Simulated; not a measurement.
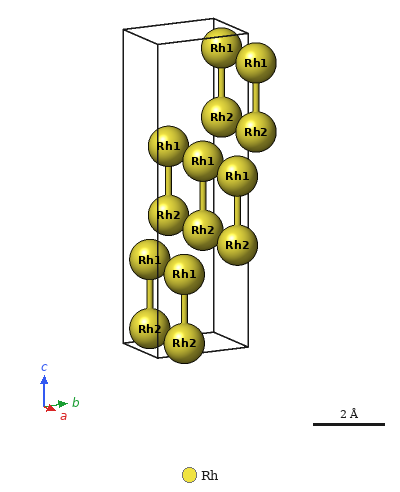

Figure 1. The structure (ball-and-stick view of the cell 3 times as large as that of the calculation, set on its symmetry axes, repeated 2 × 1 × 1, seen slightly off an axis; atoms are numbered from 1 in the order of the input). Near neighbours in the crystal (not all of them lie inside the picture): Rh has 1 Rh at 1.98 Å.

# Rh: a failed or faulty run and its cure

System: Rh (2 atoms in the cell).
Method of run A: DFT, PBE, all-electron LAPW.

The structure was built on a prototype by a generator; it need not be a known phase. Text and figures count atoms from 1; the logs count them from 0 in places.

Input file, run A:
```yaml
crystal:
  lattice:
    - [0.0, 2.599334149, 2.599334149]
    - [2.599334149, 0.0, 2.599334149]
    - [2.599334149, 2.599334149, 0.0]
  atoms:
    - { symbol: Rh, position: [-0.17, -0.11, -0.11] }
    - { symbol: Rh, position: [0.17, 0.11, 0.11] }
kpoints:
  mp_grid: { grid: [10, 10, 10] }
scf:
  occupations: { method: fermi_dirac, width: 0.3 }
  n_extra_bands: 0
  max_iter: 100
hamiltonian:
  xc: pbe
  pseudopotentials: { kind: all_electron, lapw: { basis_error: 0.001 } }
output:
  forces: true
  stress: true
  eigenvalues: true
  populations: true
```

Launched with:
```bash
dft run input.yaml --threads 1 --pin off --max-ram 2048MiB --backend cpu --events-out ev --progress --plain --runs-dir out
```

Hardware: 1 thread of Arm Neoverse V1, 24 GiB of memory available, shared host.

Output (run A):
```
Error: inconsistent input (scf.n_extra_bands, scf.occupations.method): n_bands = 35 leaves no empty band above the 35 bands per channel that the deck's 70 electrons occupy, and the occupations search for the Fermi level (a smearing at a finite width, or tetrahedra): a level found among occupied bands alone can fill a metal as an insulator; raise scf.n_extra_bands until at least 36 bands are solved (omitted, it auto-derives to 44) (see scf.n_extra_bands in the input reference)
```

Diagnose this run and give a change of the input that cures it.

Answer. The input was spoiled on purpose: too few bands (`scf.n_extra_bands` and `scf.occupations`). Smearing needs empty bands above the Fermi level. The program refused the input: “inconsistent input (scf.n_extra_bands, scf.occupations.method): n_bands = 35 leaves no empty band above the 35 bands per channel that the deck's 70 electrons occupy, and the occupations search for the Fermi level (a smearing at a finite width, or tetrahedra): a level found among occupied bands alone can fill a metal as an insulator …”

A run of the same system that converges differs from this input as follows (lines with − go, lines with + come):
```diff
-  occupations: { method: fermi_dirac, width: 0.3 }
-  n_extra_bands: 0
-  max_iter: 100
+  occupations: { method: fermi_dirac, width: 0.05 }
```

Output, shortened to warnings, some set-up lines, iterations and results (run B):
```
Basis set: ecut = 521.7614255628627 eV, 941 PW (Γ), exchange–correlation at level 2
Symmetry: 12 space group operations
k-points: 116 of 1000
Initial density: superposition of atomic densities (chi_scale 0.1, normalization cell)
[...]
SCF iter   1: F=—  HF=-260371.205318 eV  |F-HF|=—  |Δ(HF+E_count)|=         —  Δρ=5.75e-2  dr2=8.31e-1  ethr=1.19e-3  ⟨swp⟩=2.0  Hψ=32318  notcnv=0
SCF iter   2: F=—  HF=-260370.825326 eV  |F-HF|=—  |Δ(HF+E_count)|=   3.80e-1  Δρ=1.09e-2  dr2=2.01e-2  ethr=2.85e-5  ⟨swp⟩=2.0  Hψ=25146  notcnv=0
SCF iter   3: F=—  HF=-260370.822361 eV  |F-HF|=—  |Δ(HF+E_count)|=         —  Δρ=5.22e-3  dr2=7.65e-3  ethr=2.85e-5  ⟨swp⟩=3.0  Hψ=16077  notcnv=0
SCF iter   4: F=—  HF=-260370.815838 eV  |F-HF|=—  |Δ(HF+E_count)|=   6.52e-3  Δρ=1.85e-3  dr2=9.05e-4  ethr=1.09e-5  ⟨swp⟩=2.3  Hψ=14271  notcnv=0
SCF iter   5: F=—  HF=-260370.814809 eV  |F-HF|=—  |Δ(HF+E_count)|=   1.03e-3  Δρ=4.12e-4  dr2=4.57e-5  ethr=1.29e-6  ⟨swp⟩=2.0  Hψ=14216  notcnv=0
SCF iter   6: F=—  HF=-260370.814767 eV  |F-HF|=—  |Δ(HF+E_count)|=   4.14e-5  Δρ=5.50e-5  dr2=5.97e-7  ethr=6.53e-8  ⟨swp⟩=3.0  Hψ=14697  notcnv=0
SCF iter   7: F=-260370.814767 eV  HF=-260370.814767 eV  |F-HF|=7.54e-9  |Δ(HF+E_count)|=   2.18e-7  Δρ=1.31e-5  dr2=5.27e-8  ethr=8.53e-10  ⟨swp⟩=3.0  Hψ=14689  notcnv=0
SCF 1 converged in 7 iterations: F = -260370.814767 eV  dr2 = 5.27e-8
SCF converged after 7 iterations
Free energy (F): -260370.814767 eV
Harris-Foulkes:  -260370.814767 eV  (|F-HF|=7.54e-9)
Internal energy: -260370.795602 eV  (E = F + TS)
E sigma→0 (E₀):  -260370.805185 eV
Entropy (-TS):   -0.019165 eV (-9.583 meV/atom)
Fermi energy:    18.737586 eV
--- Per-component energies (eV) ---
  E_band       = -13722.430692
  E_kinetic    = 271266.162702
  E_xc         = -7563.732002
  E_electrostatic = -524073.226302  (all electrons and nuclei)
  E_smearing   = -0.019165  (= −TS)
  E_closure    = -0.000000  (closes the sum)
  E_atoms      = -260360.053172  (free atoms, spherical and without spin; not in F)
  Σ components = -260370.814767   (vs F -260370.814767, Δ=0.00e0)
  Basis errors (estimates in eV, not in F): energy 4.8e-4 per atom: plane waves 4.5e-4 (2.7e-4 summed), levels above the bands 9.9e-127, relativity 1.4e-7, radial functions 3.4e-5, core shells 9.1e-10; eigenvalues (radial functions only) 5.6e-7; not estimated: angular momenta, meshes, grids; target …
--- Forces (eV/Å), atoms counted from 1 ---
  atom   1  Rh    -4.91873137     4.91873137     4.91873137
  atom   2  Rh     4.91873137    -4.91873137    -4.91873137
  max |Σ_I F_I| component: 8.88e-16 eV/Å
--- Stress (GPa, compression-positive) ---
       45.906415     -29.476335     -29.476335
      -29.476335      45.906415      29.476335
      -29.476335      29.476335      45.906415
  P = ⅓ Tr σ = 45.9064 GPa (459.064 kbar)
--- Löwdin populations: 2 sites ---
  site symbol       q [e]
     0     Rh     44.9191
     1     Rh     44.9191
  spilling = 0.001799 (of n_electrons = 90.000000)
```

The two runs side by side:

| quantity | run A | run B |
| --- | --- | --- |
| outcome | refused | converged |
| free energy per atom (eV) | – | −130185.4074 |
| pressure (GPa) | – | 45.91 |
| volume per atom (Å³) | – | 17.56 |
| largest force (eV/Å) | – | 8.519 |
| SCF iterations | – | 7 |
| irreducible k-points | – | 116 |
| plane waves at Γ | – | 941 |

Notes on run B: The cell is under a pressure of 46 GPa at this level, so it is not at its volume of zero pressure.
